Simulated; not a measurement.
**Geometry relaxation of Ir**

The run: geometry relaxation of Ir (Fm-3m, 1 atom in the cell). Method and program: DFT, LDA, PAW with the program's default frozen-core files, scalar-relativistic, no spin polarisation.

The structure was built on a prototype by a generator; it need not be a known phase. Its volume is 0.70 times that of the source entry. It belongs to a series of runs on one base structure; here: fcc relaxed under pressure, PAW files. Figures and captions count atoms from 1; the log counts them from 0 in places.

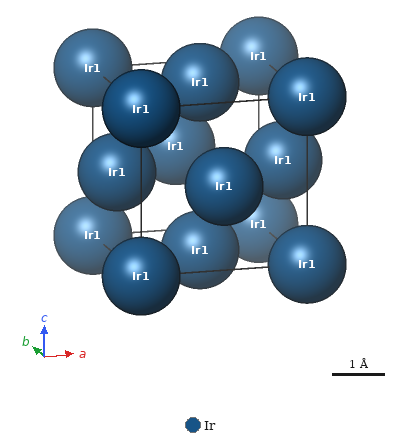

Fig. 1: The input geometry (spheres-only view of the cell 4 times as large as that of the calculation, set on its symmetry axes, seen slightly off an axis; atoms are numbered from 1 in the order of the input). An atom can appear more than once, as a periodic image.

Key numbers:

```csv
quantity,value
outcome,converged
space group (tolerance 0.01 Å),Fm-3m (225)
electrons treated,17
free energy,−11660.2700 eV
Fermi energy,40.105 eV
pressure,339.99 GPa
final volume,9.71 Å³
largest force (length of the vector) at the end,under 0.001 eV/Å
final cell,"a = 2.394 Å, b = 2.394 Å, c = 2.394 Å, α = 60.00°, β = 60.00°, γ = 60.00°"
hardware,"1 thread of Arm Neoverse V2, 112 GiB of memory available, shared host"
wall time,7.2 s
peak memory,0.28 GiB
```

Notes:

Spin–orbit coupling is left out, which matters for Ir. The cell was relaxed to the target pressure of the input; what is minimised is then the enthalpy E + pV.

Input:
```yaml
crystal:
  lattice:
    - [0.0, 1.6920804899, 1.6920804899]
    - [1.6920804899, 0.0, 1.6920804899]
    - [1.6920804899, 1.6920804899, 0.0]
  atoms:
    - { symbol: Ir, position: [0.0, 0.0, 0.0] }
kpoints:
  mp_grid: { grid: [19, 19, 19] }
scf:
  occupations: { method: fermi_dirac, width: 0.08 }
hamiltonian:
  xc: lda
  pseudopotentials: { kind: paw }
output:
  forces: true
  stress: true
  eigenvalues: true
  write_density: true
  write_potential: true
  elf: true
  volumetric_format: npy
relax:
  f_tol: 0.005
  max_steps: 40
  cell: { p_target: 340.0, stress_tol: 0.17 }
```

Command:
```bash
dft run input.yaml --threads 1 --pin off --max-ram 3584MiB --backend cpu --events-out ev --progress --plain --runs-dir out
```

What the program printed:
```
Engine: dft, aarch64-unknown-linux-gnu
Pseudopotentials: kind: paw
Pseudopotential: Ir, paw, valence charge 17, recommended cutoff 420 eV (normal), Ir.paw
Functional definition: SPW92
  exchange = slater_x
  correlation = pw_c
Crystal: 1 atoms, lattice volume = 9.689 Å³
Basis set: ecut = 420 eV, 169 PW (Γ)
Bands: 13, of which v1, the nominal top of the filled ones, is band 9 counted from 1 (8 counted from 0)
Symmetry: 48 space group operations
Space group: Fm-3m (ITA 225), of the structure as read, at distance tolerance 2.1e-5 Å
k-points: 220 of 6859
Non-local potential: Ir, projectors of the file, l = 0: 3, l = 1: 2, l = 2: 2, l = 3: 1
PAW form: soft (Blöchl's): semilocal exchange-correlation on the pseudo side does not see the compensation charge
PAW frozen core: Ir, regenerated for the run's functional, and the local potential with it (the file was generated under x = pbe(κ = 0.804, μ = 0.2195149727645171), c = pbe(β = 0.06672455060314922))
PAW one-centre angular grid: Ir, 590 points (default); XC on 64 Gauss nodes
Initial density: superposition of atomic densities (neutral atoms: chi_scale 0, normalization atom), corrected by the library's trained network
Initial wavefunctions: pseudopotential atomic-orbital guess
Functional: x = slater, c = lda
SCF iter   1: F=—  HF=-11660.237022 eV  |F-HF|=—  |Δ(HF+E_count)|=         —  Δρ=1.64e-2  dr2=1.03e-2  ethr=1.77e-3  ⟨swp⟩=5.5  Hψ=15656  notcnv=0
preconditioner: auto → none  [metal: Δε(μ)=0.022 eV  Ē_g=19.556 eV  σ=0.080 eV  W_gap=0.07  n_scr=0 (ndim 8)  ℏωp=35.8 eV  f_vac=0.000  D(μ)=0.62/eV (n_scr^D=8)]
SCF iter   2: F=—  HF=-11660.234765 eV  |F-HF|=—  |Δ(HF+E_count)|=   2.26e-3  Δρ=7.01e-3  dr2=1.73e-3  ethr=6.08e-5  ⟨swp⟩=1.0  Hψ=4620  notcnv=0
SCF iter   3: F=—  HF=-11660.234571 eV  |F-HF|=—  |Δ(HF+E_count)|=   1.94e-4  Δρ=4.51e-4  dr2=5.06e-6  ethr=1.02e-5  ⟨swp⟩=2.0  Hψ=3535  notcnv=0
SCF iter   4: F=—  HF=-11660.234574 eV  |F-HF|=—  |Δ(HF+E_count)|=   2.55e-6  Δρ=1.19e-4  dr2=2.63e-7  ethr=2.98e-8  ⟨swp⟩=2.7  Hψ=4684  notcnv=0
iter 5 did not close the SCF: its close was put off for the readings that it lacked (scf_convergence_deferred on its scf_iter line)
SCF iter   5: F=-11660.234574 eV  HF=-11660.234574 eV  |F-HF|=2.21e-9  |Δ(HF+E_count)|=   4.64e-7  Δρ=9.36e-6  dr2=4.96e-9  ethr=1.55e-9  ⟨swp⟩=2.1  Hψ=4688  notcnv=0
SCF iter   6: F=-11660.234574 eV  HF=-11660.234574 eV  |F-HF|=3.64e-12  |Δ(HF+E_count)|=  7.80e-10  Δρ=7.69e-7  dr2=1.53e-11  ethr=2.92e-11  ⟨swp⟩=5.0  Hψ=14173  notcnv=0
SCF 1 converged in 6 iterations: F = -11660.234574 eV  dr2 = 1.53e-11
  greatest PAW one-centre occupation: 1.004 electrons in one spin orbital (limit 2), on the Ir atom at site 0 (counted from 0), in its partial waves of l = 1
relax step   1: F+E_penalty+E_count = -11660.23457440 eV  Δ(F+E_penalty+E_count) = +0.000e0 eV  max|allowed force component| = 0.000e0 eV/Å  Δτ_max = 0.0000 Å  P = +343.004 GPa  Ω = 9.689 Å³  (6 SCF iters, accepted)
Crystal: 1 atoms, lattice volume = 9.737 Å³
Basis set: ecut = 420 eV, 181 PW (Γ)
Initial density: handed on by an earlier stage of this run
Initial wavefunctions: those handed on with the density
iter 1 solved again at ethr=1.19e-7 eV; its pass at ethr=3.10e-3 eV (dr2=2.02e-5 eV) is discarded
SCF iter   1: F=—  HF=-11660.334477 eV  |F-HF|=—  |Δ(HF+E_count)|=         —  Δρ=4.46e-4  dr2=1.24e-5  ethr=1.19e-7  ⟨swp⟩=2.0  Hψ=18071  notcnv=0
preconditioner: auto → none  [metal: Δε(μ)=0.021 eV  Ē_g=19.471 eV  σ=0.080 eV  W_gap=0.07  n_scr=0 (ndim 8)  ℏωp=35.7 eV  f_vac=0.000  D(μ)=0.62/eV (n_scr^D=8)]
SCF iter   2: F=—  HF=-11660.334476 eV  |F-HF|=—  |Δ(HF+E_count)|=   1.13e-6  Δρ=9.83e-5  dr2=2.34e-7  ethr=7.31e-8  ⟨swp⟩=2.3  Hψ=4207  notcnv=0
SCF iter   3: F=-11660.334477 eV  HF=-11660.334477 eV  |F-HF|=1.43e-7  |Δ(HF+E_count)|=   1.06e-6  Δρ=3.05e-5  dr2=1.63e-8  ethr=5.88e-10  ⟨swp⟩=8.1  Hψ=17787  notcnv=0
SCF 2 converged in 3 iterations: F = -11660.334477 eV  dr2 = 1.63e-8
relax step   2: F+E_penalty+E_count = -11660.33447734 eV  Δ(F+E_penalty+E_count) = -9.990e-2 eV  max|allowed force component| = 0.000e0 eV/Å  Δτ_max = 0.0000 Å  P = +334.491 GPa  Ω = 9.737 Å³  energy of the carried Pulay correction = -3.218e-5 eV  (3 SCF iters, dr2 threshold 1.00e-7 eV, rejected (line search))
Crystal: 1 atoms, lattice volume = 9.706 Å³
iter 1 solved again at ethr=4.61e-8 eV; its pass at ethr=3.10e-3 eV (dr2=7.84e-6 eV) is discarded
SCF iter   1: F=—  HF=-11660.270001 eV  |F-HF|=—  |Δ(HF+E_count)|=         —  Δρ=2.69e-4  dr2=4.76e-6  ethr=4.61e-8  ⟨swp⟩=2.0  Hψ=18095  notcnv=0
preconditioner: auto → none  [metal: Δε(μ)=0.028 eV  Ē_g=19.522 eV  σ=0.080 eV  W_gap=0.09  n_scr=0 (ndim 8)  ℏωp=35.8 eV  f_vac=0.000  D(μ)=0.62/eV (n_scr^D=8)]
SCF iter   2: F=—  HF=-11660.270001 eV  |F-HF|=—  |Δ(HF+E_count)|=   3.27e-8  Δρ=4.97e-5  dr2=6.80e-8  ethr=2.80e-8  ⟨swp⟩=2.2  Hψ=4175  notcnv=0
SCF iter   3: F=—  HF=-11660.269998 eV  |F-HF|=—  |Δ(HF+E_count)|=   2.47e-6  Δρ=1.59e-5  dr2=3.94e-9  ethr=4.00e-10  ⟨swp⟩=2.4  Hψ=4574  notcnv=0
SCF iter   4: F=-11660.269998 eV  HF=-11660.269998 eV  |F-HF|=9.09e-12  |Δ(HF+E_count)|=   3.87e-8  Δρ=7.60e-7  dr2=1.09e-11  ethr=1.00e-12  ⟨swp⟩=5.1  Hψ=13367  notcnv=0
SCF 3 converged in 4 iterations: F = -11660.269998 eV  dr2 = 1.09e-11
relax step   3: F+E_penalty+E_count = -11660.26999809 eV  Δ(F+E_penalty+E_count) = -3.542e-2 eV  max|allowed force component| = 0.000e0 eV/Å  Δτ_max = 0.0000 Å  P = +339.990 GPa  Ω = 9.706 Å³  energy of the carried Pulay correction = -1.134e-5 eV  (4 SCF iters, accepted)
Initial wavefunctions: pseudopotential atomic-orbital guess (no wavefunctions were taken with the density)
iter 1 solved again at ethr=9.08e-9 eV; its pass at ethr=3.10e-3 eV (dr2=1.54e-6 eV) is discarded
SCF iter   1: F=—  HF=-11660.270010 eV  |F-HF|=—  |Δ(HF+E_count)|=         —  Δρ=1.28e-4  dr2=3.29e-8  ethr=9.08e-9  ⟨swp⟩=3.2  Hψ=22740  notcnv=0
SCF iter   2: F=—  HF=-11660.270011 eV  |F-HF|=—  |Δ(HF+E_count)|=   2.74e-7  Δρ=6.38e-5  dr2=8.20e-9  ethr=1.94e-10  ⟨swp⟩=1.2  Hψ=2912  notcnv=0
SCF iter   3: F=-11660.270011 eV  HF=-11660.270011 eV  |F-HF|=3.64e-12  |Δ(HF+E_count)|=   9.12e-8  Δρ=2.42e-7  dr2=3.17e-12  ethr=1.00e-12  ⟨swp⟩=5.1  Hψ=12878  notcnv=0
SCF 4 converged in 3 iterations: F = -11660.270011 eV  dr2 = 3.17e-12
relax step   4: F+E_penalty+E_count = -11660.27001069 eV  Δ(F+E_penalty+E_count) = -1.260e-5 eV  max|allowed force component| = 0.000e0 eV/Å  Δτ_max = 0.0000 Å  P = +339.987 GPa  Ω = 9.706 Å³  stress off target by 1.27e-2 GPa  SCF on the basis re-selected at this cell (its energy is not comparable with the rows above)  (3 SCF iters)
```

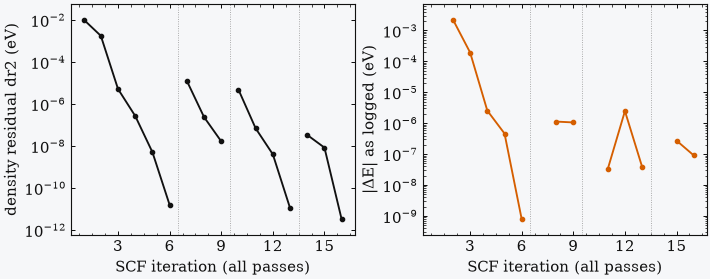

Fig. 2: Convergence of the self-consistent field: density residual dr2 and size of the energy change against the SCF iteration. The dotted lines part the SCF passes of the relaxation: geometry steps, rejected trials and re-solves on a re-selected basis. The passes take 6, 3, 4 and 3 iterations.

```
basis re-selected at this cell: Δ(F+E_penalty+E_count) = -1.260e-5 eV, ΔP = -0.002 GPa vs the last step (what re-selecting the basis moved, of the pressure what is left beyond the Pulay correction that the steps carried, after the strain that the cell walked since its last selection, with what the two solves' SCF thresholds leave and, on support functions, any second-order correction that the steps lacked; it is no measure of the basis error at this ecutwfc). The dense FFT grid was sized anew with the basis: this SCF ran on 18×18×18 points, the steps before it on 16×16×16, so part of this shift can come from that change (see relax.cell in the input reference). This SCF's stress stands 1.27e-2 GPa from its target on what of the cell is left free (relax.cell.stress_tol is 1.70e-1 GPa) and its largest allowed force component is 0.00e0 eV/Å (relax.f_tol is 5.00e-3 eV/Å): within both
SCF converged after 3 iterations
Free energy (F): -11660.270011 eV
Harris-Foulkes:  -11660.270011 eV  (|F-HF|=3.64e-12)
Internal energy: -11660.257047 eV  (E = F + TS)
E sigma→0 (E₀):  -11660.263529 eV
Entropy (-TS):   -0.012963 eV (-12.963 meV/atom)
Fermi energy:    40.105300 eV
--- Per-component energies (eV) ---
  E_band       = 123.210960
  E_kinetic    = 651.765593
  E_local      = -635.210609  (includes V_loc(G=0)·N_el)
  E_nonlocal   = 84.243066
  E_hartree    = 288.462828
  E_xc         = -275.272513
  E_vxc        = -311.375103  (∫ρ·V_xc dr)
  E_paw        = -8957.268572  (= ΣΔE_a)
  E_vpaw       = -243.137737  (= ΣTr[D̂ρ^β])
  E_aug_tail   = 0.000036  (compensation charges beyond the density's cutoff)
  E_ewald      = -2817.388479
  E_core_change = 0.411602  (= ΣΔE_core)
  E_smearing   = -0.012963  (= −TS)
  E_closure    = 0.000000  (closes the sum)
  Σ components = -11660.270011   (vs F -11660.270011, Δ=0.00e0)
--- Forces (eV/Å), atoms counted from 1 ---
  atom   1  Ir     0.00000000    -0.00000000     0.00000000
  max |Σ_I F_I| component: 2.88e-31 eV/Å
--- Stress (GPa, compression-positive) ---
      339.987312      -0.000000      -0.000000
       -0.000000     339.987312      -0.000000
       -0.000000      -0.000000     339.987312
  P = ⅓ Tr σ = 339.9873 GPa (3399.873 kbar)
--- Band table (eV; the first three rows and the last of 220) ---
  k-point 0: bands = ["-54.4040", "-10.0397", "-10.0397", "-10.0397", "24.6843", "33.2620", "33.2620", "33.2620", "38.0791", "38.0791", "51.8009", "59.6138", "59.6138"]
  k-point 1: bands = ["-54.3944", "-10.1246", "-10.0500", "-10.0500", "24.8815", "33.1390", "33.3525", "33.3525", "37.9960", "37.9960", "52.1661", "58.9132", "59.9574"]
  k-point 2: bands = ["-54.3666", "-10.3668", "-10.0797", "-10.0797", "25.4385", "32.8363", "33.5933", "33.5933", "37.8021", "37.8021", "53.1614", "57.5280", "60.9561"]
  k-point 219: bands = ["-53.9254", "-11.9492", "-11.8427", "-11.0842", "29.4155", "31.6065", "32.5210", "36.7430", "42.8949", "51.2799", "52.4101", "53.6566", "58.5554"]
--- Relaxed structure (3 steps of the walk, 2 accepted, 1 SCFs on fresh bases) ---
  F+E_penalty+E_count = -11660.27001069 eV   max|allowed force component| = 0.000e0 eV/Å   (the final SCF, on the basis selected at the relaxed cell)
  cell:  # Å, volume = 9.7059 Å³
    - [2.5476860164477947e-35, 1.6930476930665916, 1.6930476930665916]
    - [1.6930476930665916, -7.643058049343385e-35, 1.6930476930665916]
    - [1.6930476930665916, 1.6930476930665916, -3.8215290246716924e-35]
  atoms:
    - { symbol: Ir, position: [0.0, 0.0, 0.0] }
```

File rho_z.tsv:
```
# z_ang	rho[e/angstrom^3]
# format = dft-planar-average/11
# lattice	0.000000000	1.693047693	1.693047693
# lattice	1.693047693	-0.000000000	1.693047693
# lattice	1.693047693	1.693047693	-0.000000000
# sites	1
# site	77	0.000000000	0.000000000	0.000000000
0.000000	2.892661e0
0.133018	2.830225e0
0.266037	2.639252e0
0.399055	2.323067e0
0.532074	1.918451e0
0.665092	1.497367e0
0.798110	1.135471e0
0.931129	8.807884e-1
1.064147	7.422672e-1
1.197166	7.006493e-1
1.330184	7.422672e-1
1.463202	8.807884e-1
1.596221	1.135471e0
1.729239	1.497367e0
1.862257	1.918451e0
1.995276	2.323067e0
2.128294	2.639252e0
2.261313	2.830225e0
```

Trajectory as extended XYZ (Å, eV, eV/Å), 4 frames, from step=1 to step=4:
```
1
Lattice="0.0000 1.6921 1.6921 1.6921 0.0000 1.6921 1.6921 1.6921 0.0000" Properties=species:S:1:pos:R:3:forces:R:3 step=1 energy=-11660.23457 pressure_GPa=343.00
Ir    0.0000    0.0000    0.0000    0.0000   0.0000   0.0000
1
Lattice="0.0000 1.6948 1.6948 1.6948 0.0000 1.6948 1.6948 1.6948 0.0000" Properties=species:S:1:pos:R:3:forces:R:3 step=2 energy=-11660.33448 pressure_GPa=334.49 accepted=F
Ir    0.0000    0.0000    0.0000    0.0000   0.0000   0.0000
1
Lattice="0.0000 1.6930 1.6930 1.6930 0.0000 1.6930 1.6930 1.6930 0.0000" Properties=species:S:1:pos:R:3:forces:R:3 step=3 energy=-11660.27000 pressure_GPa=339.99
Ir    0.0000    0.0000    0.0000    0.0000   0.0000   0.0000
1
Lattice="0.0000 1.6930 1.6930 1.6930 0.0000 1.6930 1.6930 1.6930 0.0000" Properties=species:S:1:pos:R:3:forces:R:3 step=4 energy=-11660.27001 pressure_GPa=339.99
Ir    0.0000    0.0000    0.0000    0.0000   0.0000   0.0000
```

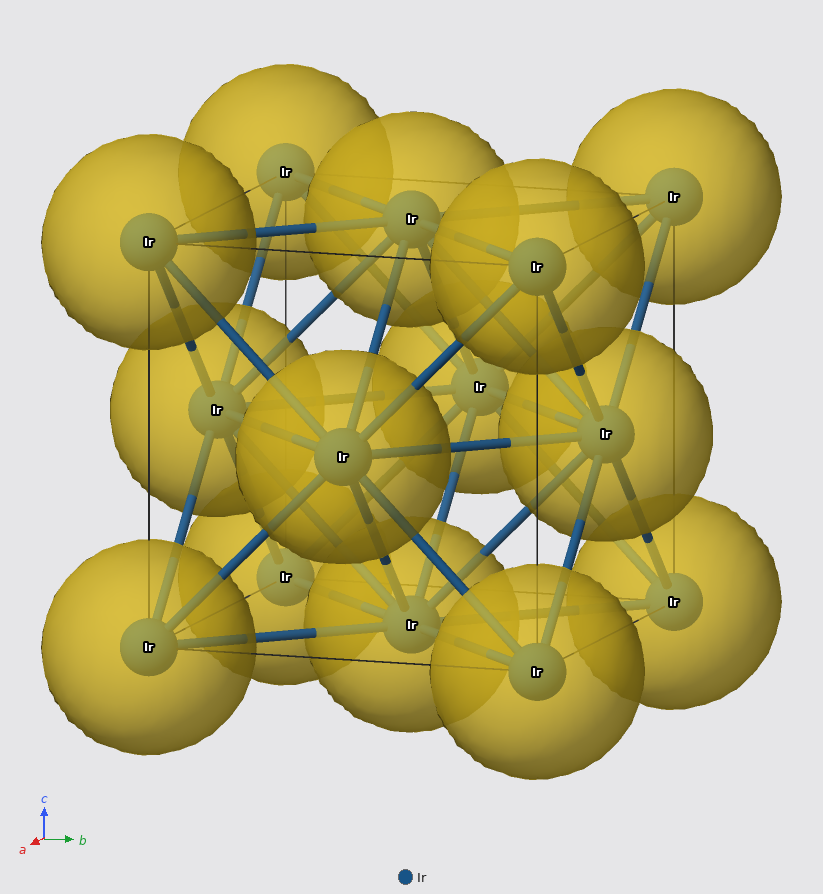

Fig. 3: Isosurface of the valence pseudo-density at 1.5 e/Å³ (yellow), seen slightly off an axis. Sticks mark near contacts. The outline is the cell set on symmetry axes. At this value the density breaks into separate islands; it holds about 70 % of the electrons treated as valence (semicore included). It is pinched off along the Ir–Ir (2.39 Å) contacts. On the grid the lowest density along these lines, outside the cores, is 0.82 e/Å³ (Ir–Ir, 2.39 Å). In a PAW calculation such maps are meaningful between the atoms, not at the nuclei.

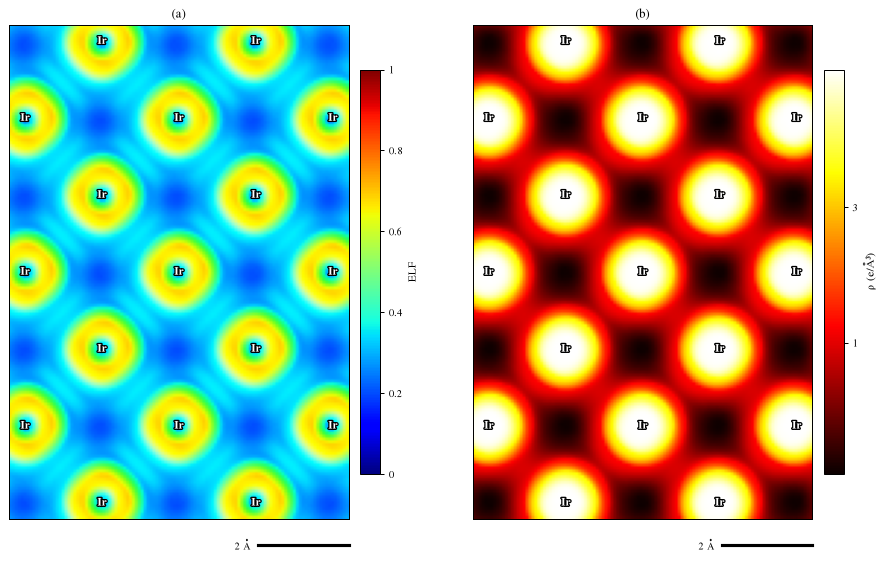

Fig. 4: (a) ELF; (b) valence pseudo-density on the (100) plane of the conventional cell. Away from the nuclei the density in this plane falls to 0.34 e/Å³ at its lowest. The strong features right at Ir lie inside the PAW spheres (semicore, d or f shells) and say nothing about bonding.
